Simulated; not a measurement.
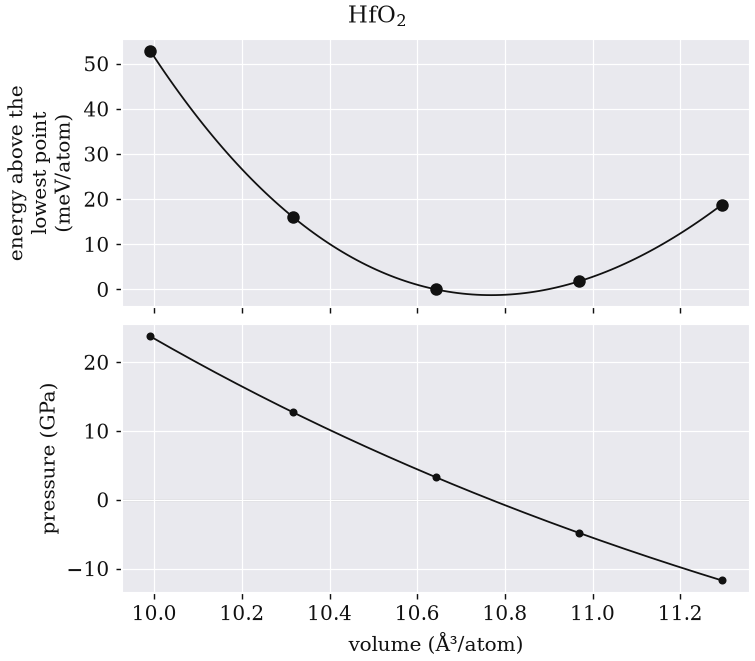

The figure shows the energy above the lowest point and pressure against volume for HfO₂, space group Fm-3m (No. 225) (one of a set of cubic test structures, which need not be the stable phase).

Calculation (development build): equation of state of a cubic crystal from periodic Kohn-Sham density functional theory without spin, third-order Birch-Murnaghan fit to the free energies; pressure corrected for the finite basis. Level: HSE06.

- structure type: fluorite
- atoms in cell: 3
- space group number: 225
- lattice centring: face-centred primitive
- k mesh: 4×4×4
- occupation method: Fermi–Dirac
- occupation width: 0.05 eV
- wave cutoff: 700 eV
- datasets: hard PAW
- density tolerance: 1e-10 eV
- bands: 23
- density cutoff ratio: 4
- search for lower states: default
- exchange singularity: regularized

Q: How stiff is the solid, and where is its volume at rest?

A: A third-order Birch–Murnaghan fit gives V0 = 10.77 Å³/atom, B0 = 271 GPa and B′ = 4.2.

Q: What does the pressure do across the range?

A: It falls from 23.8 GPa at volume 9.99 Å³/atom to −11.7 GPa at 11.29 Å³/atom, and changes sign near 10.77 Å³/atom.

Keep in mind: cubic model structure, not the ambient form; pseudopotentials made with PBE, not this functional.
